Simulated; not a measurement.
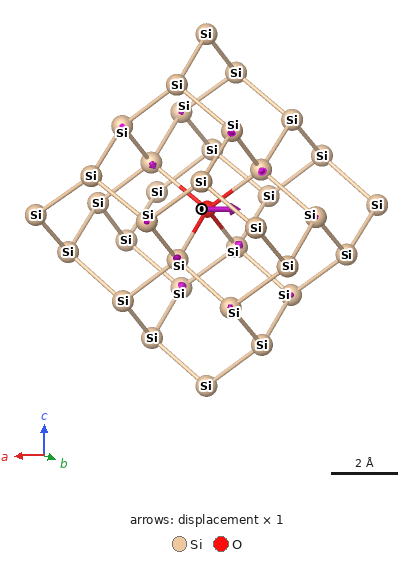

This is a relaxation of a defect cell of composition Si₂₁₅O (cell charge −2). The starting structure is drawn; purple arrows show the displacements, at their true length.

A ball-and-stick model of the atoms within 5.8 Å of the atom that moves most (axes of the cell of the calculation (origin shifted)), seen from a free direction.

Theory: DFT, PBEsol, PAW, plane waves. Settings: plane-wave cutoff 420 eV; k-point mesh 1 × 1 × 1; mesh shifted by (0.25, 0.25, 0.25); no spin polarisation; atoms relaxed in a fixed cell; force threshold 0.03 eV/Å; at most 80 steps.

Describe the change and its energy.

The O atom moves most: 1.07 Å along −a. Largest moves by element: O 1.07 Å, Si 0.32 Å. The cell doesn't change. Some distances before and after: O–Si 2.347 → 1.686 Å, O–Si 2.322 → 1.679 Å, O–Si 2.360 → 2.943 Å, O–Si 2.363 → 2.906 Å. Bond angles that change, for instance: Si–Si–Si 110.1° → 101.6°, Si–Si–Si 109.4° → 101.8°, Si–Si–Si 111.0° → 104.2°. The energy falls by 3.380 eV per cell of the calculation in 15 accepted moves (17 points after the start). The largest force component goes from 1.1 to 0.016 eV/Å. The line search rejected the trial steps at points 13, 16 of the run, counted from 0. The run took 97 s on 1 × NVIDIA GB300 Max-Q with 8 threads of Arm Neoverse-V2, peak memory 3.3 GiB.

Limits of the set-up: the cell is charged, on a uniform background, and energies carry no finite-size correction.
